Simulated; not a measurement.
**Geometry relaxation, with input and output: Sb$_{2}$Pt$_{3}$ (part 1 of 2)**

- system: Sb$_{2}$Pt$_{3}$ (10 atoms in the cell)
- method: DFT PBE, scalar-relativistic, plane waves, PAW, no spin polarisation

The structure was made by swapping elements on the sites of another compound; it need not be a known phase. It belongs to a series of runs on one base structure; here: Mg3P2 type (Pn-3m, No. 224). Figures and captions count atoms from 1; the log counts them from 0 in places.

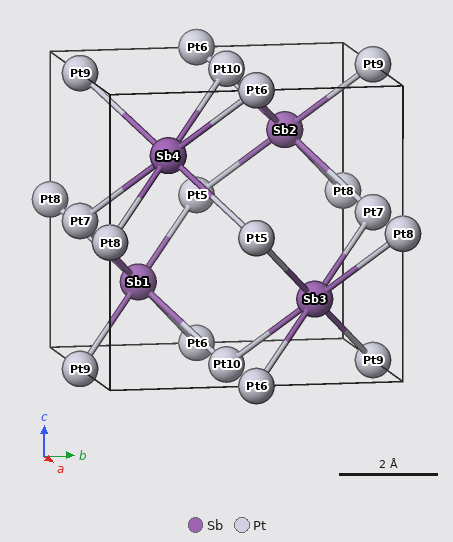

**Figure 1.** The input geometry (ball-and-stick view of the cell of the calculation, seen slightly off an axis; atoms are numbered from 1 in the order of the input). Near neighbours in the crystal (not all of them lie inside the picture): Sb has 6 Pt at 2.67 Å; Pt has 4 Sb at 2.67 Å.

### Input
```yaml
crystal:
  lattice:
    - [6.1547919286, 0.0, 0.0]
    - [0.0, 6.1547919286, 0.0]
    - [0.0, 0.0, 6.1547919286]
  atoms:
    - { symbol: Sb, position: [0.25, 0.25, 0.25] }
    - { symbol: Sb, position: [0.25, 0.75, 0.75] }
    - { symbol: Sb, position: [0.75, 0.75, 0.25] }
    - { symbol: Sb, position: [0.75, 0.25, 0.75] }
    - { symbol: Pt, position: [0.0, 0.5, 0.5] }
    - { symbol: Pt, position: [0.0, 0.5, 0.0] }
    - { symbol: Pt, position: [0.5, 0.0, 0.5] }
    - { symbol: Pt, position: [0.0, 0.0, 0.5] }
    - { symbol: Pt, position: [0.5, 0.0, 0.0] }
    - { symbol: Pt, position: [0.5, 0.5, 0.0] }
basis:
  ecutwfc: 420
kpoints:
  mp_grid: { grid: [6, 6, 6] }
hamiltonian:
  xc: pbe
scf:
  occupations: { method: gaussian, width: 0.1 }
output:
  forces: true
  stress: true
  eigenvalues: true
  write_density: true
  write_potential: true
  elf: true
  volumetric_format: npy
relax:
  adjacent_minimum: "off"
  f_tol: 0.01
  max_steps: 80
  cell: { stress_tol: 0.05 }
```

Launched with:
```bash
dft run input.yaml --threads 1 --pin off --max-ram 2560MiB --backend cpu --events-out ev --progress --plain --runs-dir out
```

### Log
```
Engine: dft, aarch64-unknown-linux-gnu
Pseudopotentials: kind: paw
Pseudopotential: Sb, paw, valence charge 15, recommended cutoff 420 eV (normal), Sb.paw
Pseudopotential: Pt, paw, valence charge 18, recommended cutoff 420 eV (normal), Pt.paw
Functional definition: PBE
  parameter kappa = 0.804
  parameter beta = 0.06672455060314922
  exchange = pbe_x(kappa = kappa, mu = beta*pi^2/3)
  correlation = pbe_c(beta = beta)
Crystal: 10 atoms, lattice volume = 233.153 Å³
Basis set: ecut = 420 eV, 4553 PW (Γ), exchange–correlation on 90×90×90 points (8 copies of the dense FFT grid, shifted against one another)
Bands: 101, of which v1, the nominal top of the filled ones, is band 84 counted from 1 (83 counted from 0)
Symmetry: 48 space group operations
Space group: Pn-3m (ITA 224), of the structure as read, at distance tolerance 6.2e-5 Å
k-points: 20 of 216
Non-local potential: Sb, projectors of the file, l = 0: 2, l = 1: 2, l = 2: 2, l = 3: 2
Non-local potential: Pt, projectors of the file, l = 0: 3, l = 1: 2, l = 2: 2, l = 3: 1
PAW form: soft (Blöchl's): semilocal exchange-correlation on the pseudo side does not see the compensation charge
PAW one-centre angular grid: Sb, 590 points (default); XC on 64 Gauss nodes
PAW one-centre angular grid: Pt, 590 points (default); XC on 64 Gauss nodes
Initial density: superposition of atomic densities (neutral atoms: chi_scale 0, normalization atom), corrected by the library's trained network
Initial wavefunctions: pseudopotential atomic-orbital guess
Functional: x = pbe(κ = 0.804, μ = 0.2195149727645171), c = pbe(β = 0.06672455060314922)
SCF iter   1: F=—  HF=-101076.732175 eV  |F-HF|=—  |Δ(HF+E_count)|=         —  Δρ=5.80e-3  dr2=4.29e-2  ethr=1.77e-3  ⟨swp⟩=6.0  Hψ=7530  notcnv=0  defer=3
preconditioner: auto → LDOS  [metal: Δε(μ)=0.029 eV  Ē_g=7.870 eV  σ=0.100 eV  W_gap=0.16  n_scr=80 (ndim 8)  ℏωp=21.8 eV  f_vac=0.083  D(μ)=9.32/eV (n_scr^D=80)  β→1.0]
SCF iter   2: F=—  HF=-101076.728046 eV  |F-HF|=—  |Δ(HF+E_count)|=   4.13e-3  Δρ=2.36e-3  dr2=6.37e-3  ethr=2.56e-5  ⟨swp⟩=2.6  Hψ=4004  notcnv=0  defer=30
SCF iter   3: F=—  HF=-101076.725528 eV  |F-HF|=—  |Δ(HF+E_count)|=   2.52e-3  Δρ=4.22e-4  dr2=6.76e-4  ethr=3.79e-6  ⟨swp⟩=2.0  Hψ=3514  notcnv=0  defer=30
SCF iter   4: F=—  HF=-101076.725485 eV  |F-HF|=—  |Δ(HF+E_count)|=   4.36e-5  Δρ=1.45e-4  dr2=3.74e-5  ethr=4.02e-7  ⟨swp⟩=2.0  Hψ=2583  notcnv=0  defer=30
SCF iter   5: F=—  HF=-101076.725310 eV  |F-HF|=—  |Δ(HF+E_count)|=   1.74e-4  Δρ=2.28e-5  dr2=9.57e-7  ethr=2.23e-8  ⟨swp⟩=2.0  Hψ=3431  notcnv=0  defer=30
SCF iter   6: F=-101076.725310 eV  HF=-101076.725310 eV  |F-HF|=3.42e-8  |Δ(HF+E_count)|=   2.27e-7  Δρ=5.63e-6  dr2=7.25e-8  ethr=5.95e-11  ⟨swp⟩=14.2  Hψ=15145  notcnv=0
SCF 1 converged in 6 iterations: F = -101076.725310 eV  dr2 = 7.25e-8
  greatest PAW one-centre occupation: 1.000 electrons in one spin orbital (limit 2), on the Pt atom at site 9 (counted from 0), in its partial waves of l = 0
relax step   1: F+E_penalty+E_count = -101076.72531041 eV  Δ(F+E_penalty+E_count) = +0.000e0 eV  max|allowed force component| = 4.004e-18 eV/Å  Δτ_max = 0.0000 Å  P = -0.268 GPa  Ω = 233.153 Å³  (6 SCF iters, dr2 threshold 1.00e-7 eV, accepted)
Crystal: 10 atoms, lattice volume = 231.761 Å³
Initial density: handed on by an earlier stage of this run
Initial wavefunctions: those handed on with the density
iter 1 solved again at ethr=4.98e-7 eV; its pass at ethr=3.10e-3 eV (dr2=8.37e-4 eV) is discarded
SCF iter   1: F=—  HF=-101076.725645 eV  |F-HF|=—  |Δ(HF+E_count)|=         —  Δρ=5.33e-4  dr2=9.96e-4  ethr=4.98e-7  ⟨swp⟩=2.0  Hψ=7774  notcnv=0
preconditioner: auto → LDOS  [metal: Δε(μ)=0.028 eV  Ē_g=7.923 eV  σ=0.100 eV  W_gap=0.15  n_scr=80 (ndim 8)  ℏωp=21.8 eV  f_vac=0.078  D(μ)=9.25/eV (n_scr^D=80)  β→1.0]
SCF iter   2: F=—  HF=-101076.725480 eV  |F-HF|=—  |Δ(HF+E_count)|=   1.65e-4  Δρ=2.04e-4  dr2=6.98e-5  ethr=4.98e-7  ⟨swp⟩=2.0  Hψ=2745  notcnv=0
SCF iter   3: F=—  HF=-101076.725266 eV  |F-HF|=—  |Δ(HF+E_count)|=   2.14e-4  Δρ=9.26e-5  dr2=2.61e-5  ethr=4.16e-8  ⟨swp⟩=2.0  Hψ=3709  notcnv=0
SCF iter   4: F=—  HF=-101076.725262 eV  |F-HF|=—  |Δ(HF+E_count)|=   4.57e-6  Δρ=4.02e-5  dr2=5.44e-6  ethr=1.56e-8  ⟨swp⟩=1.1  Hψ=2023  notcnv=0
SCF iter   5: F=—  HF=-101076.725260 eV  |F-HF|=—  |Δ(HF+E_count)|=   1.09e-6  Δρ=8.20e-6  dr2=2.15e-7  ethr=3.24e-9  ⟨swp⟩=2.0  Hψ=2609  notcnv=0
SCF iter   6: F=-101076.725260 eV  HF=-101076.725260 eV  |F-HF|=1.21e-9  |Δ(HF+E_count)|=   3.87e-8  Δρ=9.93e-7  dr2=2.36e-9  ethr=1.07e-10  ⟨swp⟩=9.1  Hψ=12291  notcnv=0
SCF 2 converged in 6 iterations: F = -101076.725260 eV  dr2 = 2.36e-9
relax step   2: F+E_penalty+E_count = -101076.72526039 eV  Δ(F+E_penalty+E_count) = +5.002e-5 eV  max|allowed force component| = 1.197e-17 eV/Å  Δτ_max = 0.0000 Å  P = +0.406 GPa  Ω = 231.761 Å³  energy of the carried Pulay correction = +5.302e-4 eV  (6 SCF iters, dr2 threshold 1.80e-7 eV, rejected (line search))
Crystal: 10 atoms, lattice volume = 232.597 Å³
iter 1 solved again at ethr=1.66e-7 eV; its pass at ethr=3.10e-3 eV (dr2=2.79e-4 eV) is discarded
SCF iter   1: F=—  HF=-101076.726236 eV  |F-HF|=—  |Δ(HF+E_count)|=         —  Δρ=3.19e-4  dr2=3.59e-4  ethr=1.66e-7  ⟨swp⟩=2.0  Hψ=7560  notcnv=0
preconditioner: auto → LDOS  [metal: Δε(μ)=0.024 eV  Ē_g=7.901 eV  σ=0.100 eV  W_gap=0.13  n_scr=80 (ndim 8)  ℏωp=21.8 eV  f_vac=0.080  D(μ)=9.25/eV (n_scr^D=80)  β→1.0]
SCF iter   2: F=—  HF=-101076.726191 eV  |F-HF|=—  |Δ(HF+E_count)|=   4.54e-5  Δρ=1.22e-4  dr2=2.52e-5  ethr=1.66e-7  ⟨swp⟩=2.0  Hψ=2745  notcnv=0
SCF iter   3: F=—  HF=-101076.726162 eV  |F-HF|=—  |Δ(HF+E_count)|=   2.85e-5  Δρ=5.55e-5  dr2=9.40e-6  ethr=1.50e-8  ⟨swp⟩=2.0  Hψ=3709  notcnv=0
SCF iter   4: F=—  HF=-101076.725992 eV  |F-HF|=—  |Δ(HF+E_count)|=   1.70e-4  Δρ=2.41e-5  dr2=1.96e-6  ethr=5.60e-9  ⟨swp⟩=1.1  Hψ=2023  notcnv=0
SCF iter   5: F=—  HF=-101076.725992 eV  |F-HF|=—  |Δ(HF+E_count)|=   3.90e-7  Δρ=4.91e-6  dr2=7.72e-8  ethr=1.16e-9  ⟨swp⟩=2.0  Hψ=2591  notcnv=0
SCF iter   6: F=—  HF=-101076.725992 eV  |F-HF|=—  |Δ(HF+E_count)|=   1.39e-8  Δρ=5.80e-7  dr2=8.12e-10  ethr=4.60e-11  ⟨swp⟩=2.0  Hψ=2732  notcnv=0
SCF iter   7: F=-101076.725992 eV  HF=-101076.725992 eV  |F-HF|=0.00e0  |Δ(HF+E_count)|=  8.73e-11  Δρ=1.02e-7  dr2=1.82e-11  ethr=1.00e-12  ⟨swp⟩=7.1  Hψ=9498  notcnv=0
SCF 3 converged in 7 iterations: F = -101076.725992 eV  dr2 = 1.82e-11
relax step   3: F+E_penalty+E_count = -101076.72599164 eV  Δ(F+E_penalty+E_count) = -6.812e-4 eV  max|allowed force component| = 1.370e-17 eV/Å  Δτ_max = 0.0000 Å  P = -0.002 GPa  Ω = 232.597 Å³  energy of the carried Pulay correction = +2.114e-4 eV  (7 SCF iters, accepted)
Initial wavefunctions: pseudopotential atomic-orbital guess (no wavefunctions were taken with the density)
iter 1 solved again at ethr=6.78e-8 eV; its pass at ethr=3.10e-3 eV (dr2=1.14e-4 eV) is discarded
SCF iter   1: F=—  HF=-101076.725987 eV  |F-HF|=—  |Δ(HF+E_count)|=         —  Δρ=4.71e-6  dr2=8.89e-9  ethr=6.78e-8  ⟨swp⟩=4.8  Hψ=13855  notcnv=0
eigensolver tolerance schedule: the retry pair's looser diagonalisation over-reported the residual by 12796.68 of it (diagonalisation noise at 0.39 of the residual, at the tolerance the schedule requests for it); recorded, not acted on — ethr = c·dr2/N_el stays at c = 1.0e-1
preconditioner: auto → LDOS  [metal: Δε(μ)=0.025 eV  Ē_g=7.900 eV  σ=0.100 eV  W_gap=0.14  n_scr=80 (ndim 8)  ℏωp=21.8 eV  f_vac=0.080  D(μ)=9.27/eV (n_scr^D=80)  β→1.0]
SCF iter   2: F=—  HF=-101076.725797 eV  |F-HF|=—  |Δ(HF+E_count)|=   1.90e-4  Δρ=9.29e-7  dr2=1.12e-9  ethr=5.29e-12  ⟨swp⟩=3.0  Hψ=4298  notcnv=0
SCF iter   3: F=—  HF=-101076.725797 eV  |F-HF|=—  |Δ(HF+E_count)|=  3.06e-10  Δρ=2.38e-7  dr2=1.20e-10  ethr=1.00e-12  ⟨swp⟩=2.0  Hψ=3706  notcnv=0
SCF iter   4: F=-101076.725797 eV  HF=-101076.725797 eV  |F-HF|=2.91e-11  |Δ(HF+E_count)|=  1.46e-11  Δρ=3.19e-8  dr2=1.53e-12  ethr=1.00e-12  ⟨swp⟩=8.8  Hψ=10034  notcnv=0
SCF 4 converged in 4 iterations: F = -101076.725797 eV  dr2 = 1.53e-12
relax step   4: F+E_penalty+E_count = -101076.72579735 eV  Δ(F+E_penalty+E_count) = +1.943e-4 eV  max|allowed force component| = 1.376e-17 eV/Å  Δτ_max = 0.0000 Å  P = -0.001 GPa  Ω = 232.597 Å³  stress off target by 1.33e-3 GPa  SCF on the basis re-selected at this cell (its energy is not comparable with the rows above)  (4 SCF iters)
```

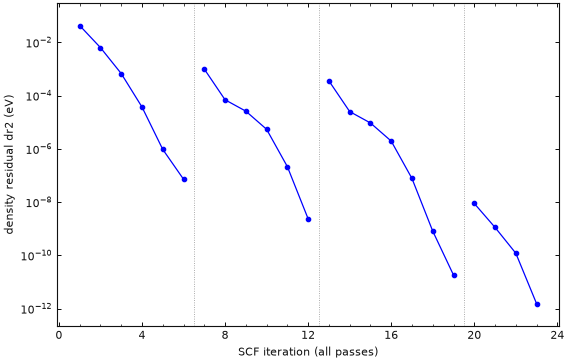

**Figure 2.** Convergence of the self-consistent field: density residual dr2 against the SCF iteration. The dotted lines part the SCF passes of the relaxation: geometry steps, rejected trials and re-solves on a re-selected basis. The passes take 6, 6, 7 and 4 iterations.

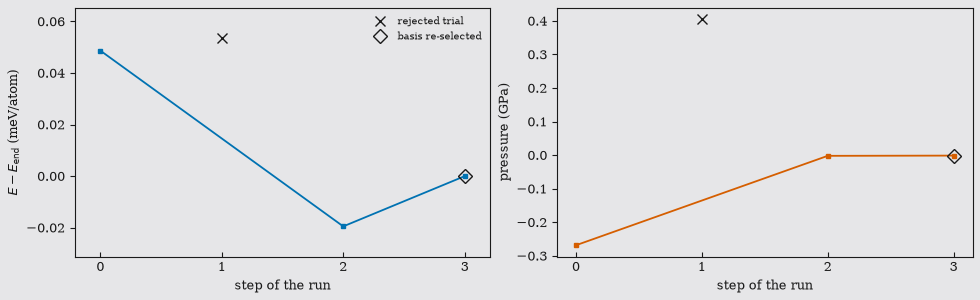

**Figure 3.** Progress of the relaxation, step by step (the first geometry is step 0 here and step 1 in the log). Over 2 geometry steps the energy falls by 0.1 meV per atom. All forces vanish by symmetry, so only the cell relaxes. Pressure: −0.27 GPa at the start and 0.00 GPa at the end. The line search rejected the trial step at point 1 (counted from 0) and went back. The atoms keep their places relative to the cell (all moves are under 0.005 Å). A last SCF at the same geometry on a re-selected plane-wave basis shifts the energy by +0.0 meV per atom.

```
basis re-selected at this cell: Δ(F+E_penalty+E_count) = +1.943e-4 eV, ΔP = +0.001 GPa vs the last step (what re-selecting the basis moved, of the pressure what is left beyond the Pulay correction that the steps carried, after the strain that the cell walked since its last selection, with what the two solves' SCF thresholds leave and, on support functions, any second-order correction that the steps lacked; it is no measure of the basis error at this ecutwfc). This SCF's stress stands 1.33e-3 GPa from its target on what of the cell is left free (relax.cell.stress_tol is 5.00e-2 GPa) and its largest allowed force component is 1.38e-17 eV/Å (relax.f_tol is 1.00e-2 eV/Å): within both
SCF converged after 4 iterations
Free energy (F): -101076.725797 eV
Harris-Foulkes:  -101076.725797 eV  (|F-HF|=2.91e-11)
Internal energy: -101076.679441 eV  (E = F + TS)
E sigma→0 (E₀):  -101076.702619 eV
Entropy (-TS):   -0.046357 eV (-4.636 meV/atom)
Fermi energy:    13.670471 eV
--- Per-component energies (eV) ---
  E_band       = -2278.710983
  E_kinetic    = 4663.542049
  E_local      = -20322.540689  (includes V_loc(G=0)·N_el)
  E_nonlocal   = 2663.746940
  E_hartree    = 8325.794026
  E_xc         = -2122.393136
  E_vxc        = -2199.415024  (∫ρ·V_xc dr)
  E_paw        = -75041.499241  (= ΣΔE_a)
  E_vpaw       = -3735.633345  (= ΣTr[D̂ρ^β])
  E_aug_tail   = 0.001192  (compensation charges beyond the density's cutoff)
  E_ewald      = -19243.330581
  E_smearing   = -0.046357  (= −TS)
  E_closure    = -0.000000  (closes the sum)
  Σ components = -101076.725797   (vs F -101076.725797, Δ=0.00e0)
--- Forces (eV/Å), atoms counted from 1 ---
  atom   1  Sb    -0.00000000    -0.00000000    -0.00000000
  atom   2  Sb     0.00000000    -0.00000000    -0.00000000
  atom   3  Sb     0.00000000    -0.00000000     0.00000000
  atom   4  Sb    -0.00000000     0.00000000    -0.00000000
  atom   5  Pt    -0.00000000     0.00000000     0.00000000
  atom   6  Pt     0.00000000    -0.00000000     0.00000000
  atom   7  Pt    -0.00000000     0.00000000    -0.00000000
  atom   8  Pt     0.00000000    -0.00000000    -0.00000000
  atom   9  Pt     0.00000000    -0.00000000    -0.00000000
  atom  10  Pt    -0.00000000     0.00000000     0.00000000
  max |Σ_I F_I| component: 4.92e-18 eV/Å
--- Stress (GPa, compression-positive) ---
       -0.001326       0.000000      -0.000000
        0.000000      -0.001326      -0.000000
       -0.000000      -0.000000      -0.001326
  P = ⅓ Tr σ = -0.0013 GPa (-0.013 kbar)
--- Band table (eV; the first three rows and the last of 20) ---
  k-point 0: bands = ["-84.6576", "-84.6564", "-84.6564", "-84.6541", "-84.6541", "-84.6529", "-38.9582", "-38.9582", "-38.9582", "-38.9559", "-38.9559", "-38.9559", "-38.9318", "-38.9318", "-38.9318", "-38.9311", "-38.9311", "-38.9311", "-38.8774", "-38.8774", "-38.8774", "-38.8765", "-38.8765", "-38.8765", "-15.7261", "-15.7258", "-15.7258", "-15.7193", "-15.7193", "-15.7193", "-15.7169", "-15.7169", "-15.7169", "-15.7161", "-15.7161", "-15.7161", "-15.6819", "-15.6819", "-15.6797", "-15.6797", "-15.6797", "-15.6765", "-15.6765", "-15.6765", "1.9120", "3.6047", "3.6047", "3.6047", "6.5045", "6.5045", "8.2026", "8.2026", "8.2026", "8.2624", "8.9419", "8.9419", "9.1406", "9.4612", "9.4612", "9.4612", "9.8038", "10.2994", "10.2994", "10.2994", "10.7327", "10.7327", "10.8267", "10.8267", "10.8267", "10.8769", "10.8769", "10.8769", "11.0612", "11.0612", "11.4744", "11.4744", "11.4744", "12.3670", "12.3670", "12.3670", "12.7879", "12.7879", "12.7879", "12.7975", "13.0546", "13.0546", "13.8888", "15.3620", "15.4338", "15.4338", "17.2811", "17.2811", "17.2811", "17.7086", "17.7086", "17.7086", "18.8754", "18.8754", "18.8754", "19.0797", "20.3217"]
```

The PBE cell relaxation behind this (10 atoms in its input) took 2 min of wall time on one thread of Arm Neoverse V2, with a peak memory of 0.69 GiB. The host was shared with other jobs. The program was a development build.
